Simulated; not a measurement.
## TiC: geometry relaxation (part 1 of 3)

The run: geometry relaxation of TiC (disordered cell, 18 atoms in the cell). Method and program: DFT PBE, scalar-relativistic, plane waves, PAW, no spin polarisation.

It belongs to a series of runs on one base structure; here: the last frame of the dynamics. Figures and captions count atoms from 1; the log counts them from 0 in places.

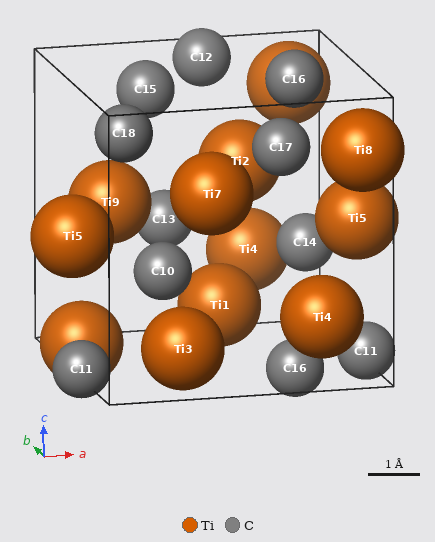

Figure 1. The input geometry (spheres-only view of the cell of the calculation, seen slightly off an axis; atoms are numbered from 1 in the order of the input). An atom can appear more than once, as a periodic image.

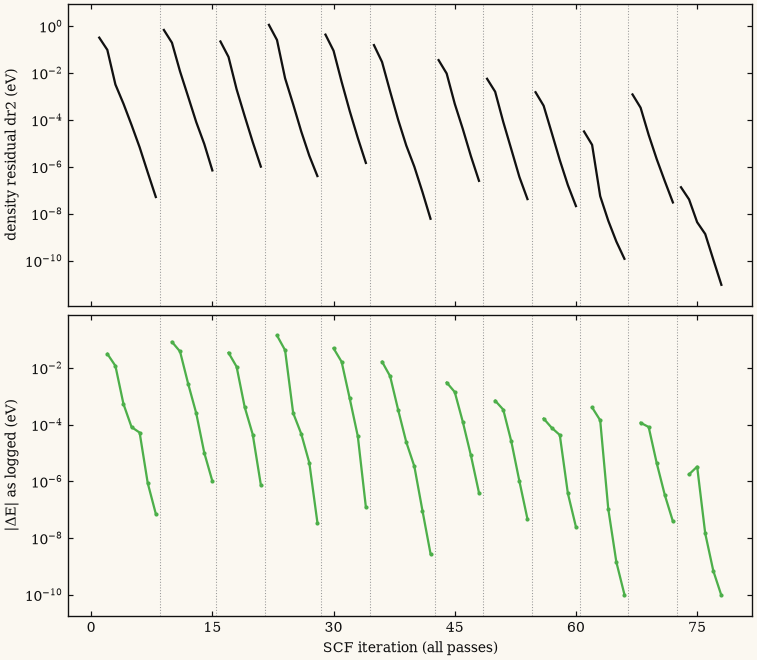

Figure 2. Convergence of the self-consistent field: density residual dr2 and size of the energy change against the SCF iteration. The dotted lines part the SCF passes of the relaxation: geometry steps, rejected trials and re-solves on a re-selected basis. The 12 passes take 6 to 8 iterations each, 78 in all.

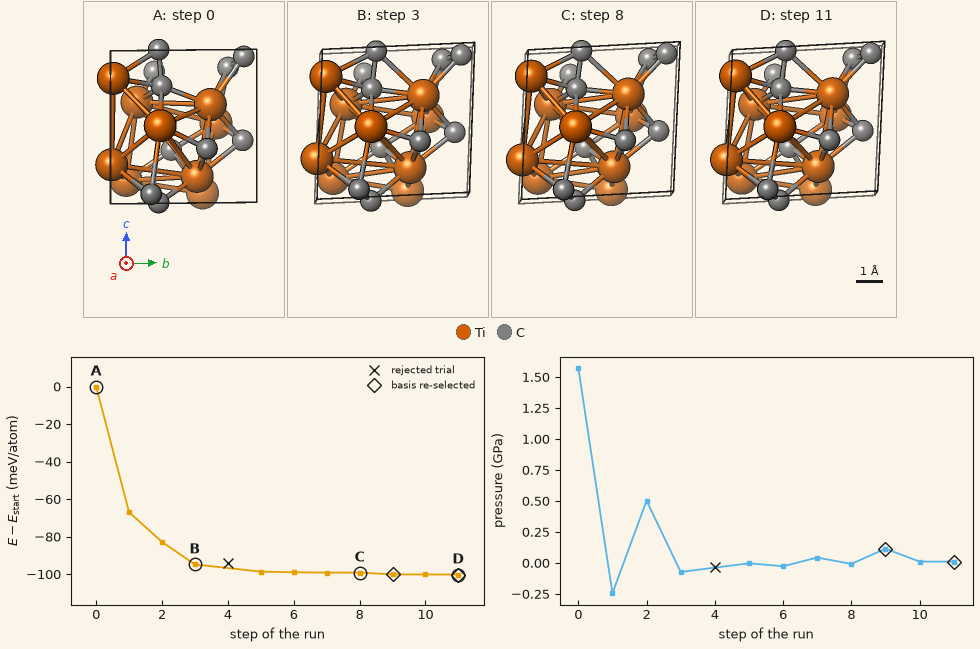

Figure 3. Frames of the relaxation (ball-and-stick view of the cell of the calculation, along the a axis) above the curves, on which the letters mark them (the first geometry is step 0 here and step 1 in the log).

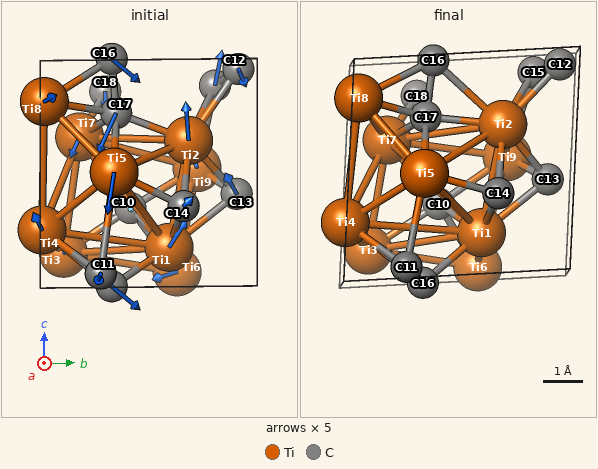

Figure 4. Before (left) and after (right) the relaxation, at one scale (ball-and-stick view of the cell of the calculation, along the a axis). The blue arrows give the displacements (without the part carried along by the change of the cell), magnified 5 times. Over 9 geometry steps the energy falls by 100 meV per atom. The largest force component goes from 1.8 to 0.018 eV/Å. The pressure goes from 1.58 to 0.01 GPa. The line search rejected the trial step at point 4 (counted from 0) and went back. C17 moves most relative to the cell: 0.24 Å. By element the largest moves are C 0.24 Å, Ti 0.23 Å. Cell: a 5.950 → 5.881 Å (−1.2 %), b 5.641 → 5.894 Å (+4.5 %), c 5.900 → 5.774 Å (−2.1 %), α 89.5° → 84.1°, β 90.9° → 87.4°, γ 86.7° → 84.6°. Volume +0.2 %. Among the contacts that change: Ti2–C16 2.942 → 2.470 Å, Ti6–Ti9 3.339 → 2.994 Å, Ti5–Ti6 3.157 → 2.832 Å, Ti3–Ti6 3.102 → 3.425 Å. Among the angles that change: Ti2–C17–C16 116.0° → 88.4°, Ti1–C16–C17 109.6° → 128.2°, Ti5–C14–Ti6 98.3° → 84.8°. The energy change given includes the shifts at the re-selections in mid-walk, which come without any move. A last SCF at the same geometry on a re-selected plane-wave basis shifts the energy by next to nothing (0.0 meV per atom). (Atoms are counted from 1 in the order of the input.)

These pictures come from the run below.

Input file:
```yaml
crystal:
  lattice:
    - [5.947033, 0.167704, -0.046709]
    - [0.167704, 5.638568, 0.027288]
    - [-0.046709, 0.027288, 5.899995]
  atoms:
    - { symbol: Ti, position: [0.5415446114, 0.5932045001, 0.173646826] }
    - { symbol: Ti, position: [0.6377361189, 0.6832846865, 0.6428406027] }
    - { symbol: Ti, position: [0.2866754859, 0.1067850101, 0.1520490801] }
    - { symbol: Ti, position: [0.7500069107, 0.0081450514, 0.2555413588] }
    - { symbol: Ti, position: [0.9597503979, 0.3402610209, 0.506986327] }
    - { symbol: Ti, position: [0.0668476365, 0.6298563243, 0.065112833] }
    - { symbol: Ti, position: [0.4087006274, 0.1812156687, 0.6631177028] }
    - { symbol: Ti, position: [0.8972697318, 0.018651159, 0.820016024] }
    - { symbol: Ti, position: [0.1903416613, 0.7214838744, 0.5223044418] }
    - { symbol: C, position: [0.2970149599, 0.4154906305, 0.3476778092] }
    - { symbol: C, position: [0.9750938115, 0.2784282886, 0.0609272328] }
    - { symbol: C, position: [0.5647963067, 0.9124232365, 0.9543071152] }
    - { symbol: C, position: [0.4298647073, 0.9047142948, 0.4057933891] }
    - { symbol: C, position: [0.8621624264, 0.6603548381, 0.3539868175] }
    - { symbol: C, position: [0.3391023003, 0.804767816, 0.8831672272] }
    - { symbol: C, position: [0.7386018985, 0.3291946849, 0.0048238428] }
    - { symbol: C, position: [0.6968046429, 0.3495712099, 0.7667015571] }
    - { symbol: C, position: [0.1309072101, 0.299122051, 0.8618088959] }
  symmetry: { detect: false }
basis:
  ecutwfc: 420
kpoints:
  mp_grid: { grid: [2, 2, 2], shift: [0.5, 0.5, 0.5] }
hamiltonian:
  xc: pbe
scf:
  occupations: { method: gaussian, width: 0.1 }
  lower_state_search: "off"
output:
  forces: true
  stress: true
  eigenvalues: true
relax:
  adjacent_minimum: "off"
  f_tol: 0.04
  max_steps: 70
  cell: { stress_tol: 0.3 }
```

Launch command:
```bash
dft run input.yaml --threads 2 --pin off --max-ram 5120MiB --backend cpu --events-out ev --progress --plain --runs-dir out
```

The program's output:
```
Engine: dft, x86_64-unknown-linux-gnu
Pseudopotentials: kind: paw
Pseudopotential: Ti, paw, valence charge 12, recommended cutoff 420 eV (normal), Ti.paw
Pseudopotential: C, paw, valence charge 4, recommended cutoff 420 eV (normal), C.paw
Functional definition: PBE
  parameter kappa = 0.804
  parameter beta = 0.06672455060314922
  exchange = pbe_x(kappa = kappa, mu = beta*pi^2/3)
  correlation = pbe_c(beta = beta)
Crystal: 18 atoms, lattice volume = 197.660 Å³
Basis set: ecut = 420 eV, 3857 PW (Γ), exchange–correlation on 80×80×80 points (8 copies of the dense FFT grid, shifted against one another)
Bands: 90, of which v1, the nominal top of the filled ones, is band 72 counted from 1 (71 counted from 0)
Symmetry: 1 space group operations
k-points: 4 of 8 (time reversal used)
Non-local potential: Ti, projectors of the file, l = 0: 3, l = 1: 2, l = 2: 3, l = 3: 1
Non-local potential: C, projectors of the file, l = 0: 2, l = 1: 2, l = 2: 1
PAW form: soft (Blöchl's): semilocal exchange-correlation on the pseudo side does not see the compensation charge
PAW one-centre angular grid: Ti, 590 points (default); XC on 64 Gauss nodes
PAW one-centre angular grid: C, 110 points (default); XC on 64 Gauss nodes
Initial density: superposition of atomic densities (neutral atoms: chi_scale 0, normalization atom), corrected by the library's trained network
Initial wavefunctions: pseudopotential atomic-orbital guess
Functional: x = pbe(κ = 0.804, μ = 0.2195149727645171), c = pbe(β = 0.06672455060314922)
SCF iter   1: F=—  HF=-24759.083762 eV  |F-HF|=—  |Δ(HF+E_count)|=         —  Δρ=1.07e-2  dr2=3.25e-1  ethr=1.77e-3  ⟨swp⟩=4.0  Hψ=1372  notcnv=0
preconditioner: auto → Kerker (q_TF=auto, 2.588 Å⁻¹)  [metal: Δε(μ)=0.049 eV  Ē_g=6.602 eV  σ=0.100 eV  W_gap=0.27  n_scr=60 (ndim 8)  ℏωp=22.4 eV  f_vac=0.000  D(μ)=8.96/eV (n_scr^D=80)]
SCF iter   2: F=—  HF=-24759.052176 eV  |F-HF|=—  |Δ(HF+E_count)|=   3.16e-2  Δρ=5.64e-3  dr2=9.80e-2  ethr=2.26e-4  ⟨swp⟩=1.0  Hψ=416  notcnv=0
SCF iter   3: F=—  HF=-24759.040266 eV  |F-HF|=—  |Δ(HF+E_count)|=   1.19e-2  Δρ=1.09e-3  dr2=3.27e-3  ethr=6.81e-5  ⟨swp⟩=2.0  Hψ=363  notcnv=0
SCF iter   4: F=—  HF=-24759.039731 eV  |F-HF|=—  |Δ(HF+E_count)|=   5.34e-4  Δρ=4.08e-4  dr2=4.94e-4  ethr=2.27e-6  ⟨swp⟩=2.0  Hψ=435  notcnv=0
SCF iter   5: F=—  HF=-24759.039649 eV  |F-HF|=—  |Δ(HF+E_count)|=   8.23e-5  Δρ=1.30e-4  dr2=6.12e-5  ethr=3.43e-7  ⟨swp⟩=2.0  Hψ=455  notcnv=0
SCF iter   6: F=—  HF=-24759.039596 eV  |F-HF|=—  |Δ(HF+E_count)|=   5.26e-5  Δρ=4.47e-5  dr2=6.86e-6  ethr=4.25e-8  ⟨swp⟩=2.0  Hψ=473  notcnv=0  defer=1
SCF iter   7: F=—  HF=-24759.039595 eV  |F-HF|=—  |Δ(HF+E_count)|=   8.75e-7  Δρ=1.29e-5  dr2=5.86e-7  ethr=4.76e-9  ⟨swp⟩=2.0  Hψ=455  notcnv=0  defer=1
SCF iter   8: F=-24759.039595 eV  HF=-24759.039595 eV  |F-HF|=2.98e-8  |Δ(HF+E_count)|=   7.19e-8  Δρ=4.01e-6  dr2=5.22e-8  ethr=6.94e-11  ⟨swp⟩=11.8  Hψ=1423  notcnv=0
SCF 1 converged in 8 iterations: F = -24759.039595 eV  dr2 = 5.22e-8
  greatest PAW one-centre occupation: 0.999 electrons in one spin orbital (limit 2), on the Ti atom at site 6 (counted from 0), in its partial waves of l = 0
relax step   1: F+E_penalty+E_count = -24759.03959537 eV  Δ(F+E_penalty+E_count) = +0.000e0 eV  max|allowed force component| = 1.829e0 eV/Å  Δτ_max = 0.0000 Å  P = +1.575 GPa  Ω = 197.660 Å³  (8 SCF iters, dr2 threshold 1.00e-7 eV, accepted)
Crystal: 18 atoms, lattice volume = 199.230 Å³
Basis set: ecut = 420 eV, 3909 PW (Γ), exchange–correlation on 80×80×80 points (8 copies of the dense FFT grid, shifted against one another)
Initial density: handed on by an earlier stage of this run
Initial wavefunctions: those handed on with the density
iter 1 solved again at ethr=4.73e-4 eV; its pass at ethr=3.10e-3 eV (dr2=6.81e-1 eV) is discarded
SCF iter   1: F=—  HF=-24760.368566 eV  |F-HF|=—  |Δ(HF+E_count)|=         —  Δρ=1.61e-2  dr2=6.90e-1  ethr=4.73e-4  ⟨swp⟩=2.0  Hψ=1912  notcnv=0
preconditioner: auto → Kerker (q_TF=auto, 2.585 Å⁻¹)  [metal: Δε(μ)=0.096 eV  Ē_g=6.627 eV  σ=0.100 eV  W_gap=0.50  n_scr=62 (ndim 8)  ℏωp=22.3 eV  f_vac=0.000  D(μ)=6.93/eV (n_scr^D=56)]
SCF iter   2: F=—  HF=-24760.285480 eV  |F-HF|=—  |Δ(HF+E_count)|=   8.31e-2  Δρ=8.37e-3  dr2=1.97e-1  ethr=4.73e-4  ⟨swp⟩=2.0  Hψ=433  notcnv=0
SCF iter   3: F=—  HF=-24760.247263 eV  |F-HF|=—  |Δ(HF+E_count)|=   3.82e-2  Δρ=1.73e-3  dr2=1.18e-2  ethr=1.37e-4  ⟨swp⟩=2.0  Hψ=455  notcnv=0
SCF iter   4: F=—  HF=-24760.244452 eV  |F-HF|=—  |Δ(HF+E_count)|=   2.81e-3  Δρ=5.86e-4  dr2=9.98e-4  ethr=8.16e-6  ⟨swp⟩=2.0  Hψ=492  notcnv=0
SCF iter   5: F=—  HF=-24760.244197 eV  |F-HF|=—  |Δ(HF+E_count)|=   2.56e-4  Δρ=1.86e-4  dr2=8.24e-5  ethr=6.93e-7  ⟨swp⟩=2.0  Hψ=497  notcnv=0
SCF iter   6: F=—  HF=-24760.244186 eV  |F-HF|=—  |Δ(HF+E_count)|=   1.02e-5  Δρ=6.11e-5  dr2=9.50e-6  ethr=5.72e-8  ⟨swp⟩=2.0  Hψ=494  notcnv=0
SCF iter   7: F=-24760.244185 eV  HF=-24760.244185 eV  |F-HF|=2.82e-7  |Δ(HF+E_count)|=   1.02e-6  Δρ=1.68e-5  dr2=7.09e-7  ethr=1.25e-9  ⟨swp⟩=8.8  Hψ=1630  notcnv=0
SCF 2 converged in 7 iterations: F = -24760.244185 eV  dr2 = 7.09e-7
[... from here on the iterations of each SCF are left out, up to the last one ...]
relax step   2: F+E_penalty+E_count = -24760.24418510 eV  Δ(F+E_penalty+E_count) = -1.205e0 eV  max|allowed force component| = 1.013e0 eV/Å  Δτ_max = 0.1396 Å  P = -0.244 GPa  Ω = 199.230 Å³  energy of the carried Pulay correction = -2.364e-3 eV  (7 SCF iters, dr2 threshold 1.80e-6 eV, accepted)
Crystal: 18 atoms, lattice volume = 198.268 Å³
Basis set: ecut = 420 eV, 3887 PW (Γ), exchange–correlation on 80×80×80 points (8 copies of the dense FFT grid, shifted against one another)
preconditioner: auto → Resta (q_TF=auto, 2.587 Å⁻¹)  ε∞=12.4  [insulator: Δε(μ)=0.123 eV  Ē_g=6.634 eV  σ=0.100 eV  W_gap=0.61  n_scr=62 (ndim 8)  ℏωp=22.4 eV  f_vac=0.000  D(μ)=4.97/eV (n_scr^D=26)  ε∞_Penn≈12.4]
SCF 3 converged in 6 iterations: F = -24760.529228 eV  dr2 = 1.03e-6
relax step   3: F+E_penalty+E_count = -24760.52922846 eV  Δ(F+E_penalty+E_count) = -2.850e-1 eV  max|allowed force component| = 5.928e-1 eV/Å  Δτ_max = 0.0671 Å  P = +0.503 GPa  Ω = 198.268 Å³  energy of the carried Pulay correction = -9.176e-4 eV  (6 SCF iters, dr2 threshold 1.80e-6 eV, accepted)
Crystal: 18 atoms, lattice volume = 199.211 Å³
Basis set: ecut = 420 eV, 3893 PW (Γ), exchange–correlation on 80×80×80 points (8 copies of the dense FFT grid, shifted against one another)
preconditioner: auto → Resta (q_TF=auto, 2.585 Å⁻¹)  ε∞=12.4  [insulator: Δε(μ)=0.098 eV  Ē_g=6.616 eV  σ=0.100 eV  W_gap=0.51  n_scr=62 (ndim 8)  ℏωp=22.3 eV  f_vac=0.000  D(μ)=5.35/eV (n_scr^D=32)  ε∞_Penn≈12.4]
SCF 4 converged in 7 iterations: F = -24760.745465 eV  dr2 = 4.08e-7
relax step   4: F+E_penalty+E_count = -24760.74546475 eV  Δ(F+E_penalty+E_count) = -2.162e-1 eV  max|allowed force component| = 6.345e-1 eV/Å  Δτ_max = 0.2000 Å  P = -0.072 GPa  Ω = 199.211 Å³  energy of the carried Pulay correction = -2.336e-3 eV  (7 SCF iters, dr2 threshold 1.80e-6 eV, accepted)
Crystal: 18 atoms, lattice volume = 197.960 Å³
Basis set: ecut = 420 eV, 3871 PW (Γ), exchange–correlation on 80×80×80 points (8 copies of the dense FFT grid, shifted against one another)
preconditioner: auto → Resta (q_TF=auto, 2.587 Å⁻¹)  ε∞=12.4  [insulator: Δε(μ)=0.101 eV  Ē_g=6.633 eV  σ=0.100 eV  W_gap=0.52  n_scr=62 (ndim 8)  ℏωp=22.4 eV  f_vac=0.000  D(μ)=6.00/eV (n_scr^D=40)  ε∞_Penn≈12.4]
SCF 5 converged in 6 iterations: F = -24760.732696 eV  dr2 = 1.48e-6
relax step   5: F+E_penalty+E_count = -24760.73269640 eV  Δ(F+E_penalty+E_count) = +1.277e-2 eV  max|allowed force component| = 6.262e-1 eV/Å  Δτ_max = 0.0990 Å  P = -0.030 GPa  Ω = 197.960 Å³  energy of the carried Pulay correction = -4.529e-4 eV  (6 SCF iters, dr2 threshold 1.80e-6 eV, rejected (line search))
Crystal: 18 atoms, lattice volume = 198.477 Å³
Basis set: ecut = 420 eV, 3879 PW (Γ), exchange–correlation on 80×80×80 points (8 copies of the dense FFT grid, shifted against one another)
preconditioner: auto → Resta (q_TF=auto, 2.586 Å⁻¹)  ε∞=12.4  [insulator: Δε(μ)=0.099 eV  Ē_g=6.631 eV  σ=0.100 eV  W_gap=0.51  n_scr=62 (ndim 8)  ℏωp=22.4 eV  f_vac=0.000  D(μ)=5.51/eV (n_scr^D=32)  ε∞_Penn≈12.4]
SCF 6 converged in 8 iterations: F = -24760.813930 eV  dr2 = 6.17e-9
relax step   6: F+E_penalty+E_count = -24760.81393024 eV  Δ(F+E_penalty+E_count) = -6.847e-2 eV  max|allowed force component| = 2.454e-1 eV/Å  Δτ_max = 0.0495 Å  P = -0.002 GPa  Ω = 198.477 Å³  energy of the carried Pulay correction = -1.232e-3 eV  (8 SCF iters, accepted)
Crystal: 18 atoms, lattice volume = 197.884 Å³
Basis set: ecut = 420 eV, 3863 PW (Γ), exchange–correlation on 80×80×80 points (8 copies of the dense FFT grid, shifted against one another)
preconditioner: auto → Kerker (q_TF=auto, 2.588 Å⁻¹)  [metal: Δε(μ)=0.084 eV  Ē_g=6.628 eV  σ=0.100 eV  W_gap=0.45  n_scr=62 (ndim 8)  ℏωp=22.4 eV  f_vac=0.000  D(μ)=5.96/eV (n_scr^D=38)]
SCF 7 converged in 6 iterations: F = -24760.820539 eV  dr2 = 2.55e-7
relax step   7: F+E_penalty+E_count = -24760.82053912 eV  Δ(F+E_penalty+E_count) = -6.609e-3 eV  max|allowed force component| = 1.058e-1 eV/Å  Δτ_max = 0.0350 Å  P = -0.026 GPa  Ω = 197.884 Å³  energy of the carried Pulay correction = -3.387e-4 eV  (6 SCF iters, dr2 threshold 1.80e-6 eV, accepted)
Crystal: 18 atoms, lattice volume = 197.927 Å³
preconditioner: auto → Kerker (q_TF=auto, 2.587 Å⁻¹)  [metal: Δε(μ)=0.088 eV  Ē_g=6.632 eV  σ=0.100 eV  W_gap=0.47  n_scr=62 (ndim 8)  ℏωp=22.4 eV  f_vac=0.000  D(μ)=5.78/eV (n_scr^D=32)]
SCF 8 converged in 6 iterations: F = -24760.823188 eV  dr2 = 4.25e-8
```

The PBE cell relaxation behind this (18 atoms in its input) took 2.1 min (wall time) on 2 threads of Intel Xeon at 2.5 GHz (Skylake/Cascade Lake), with a peak memory of 0.53 GiB. The host was shared, so the time is rough. The program was a development build.
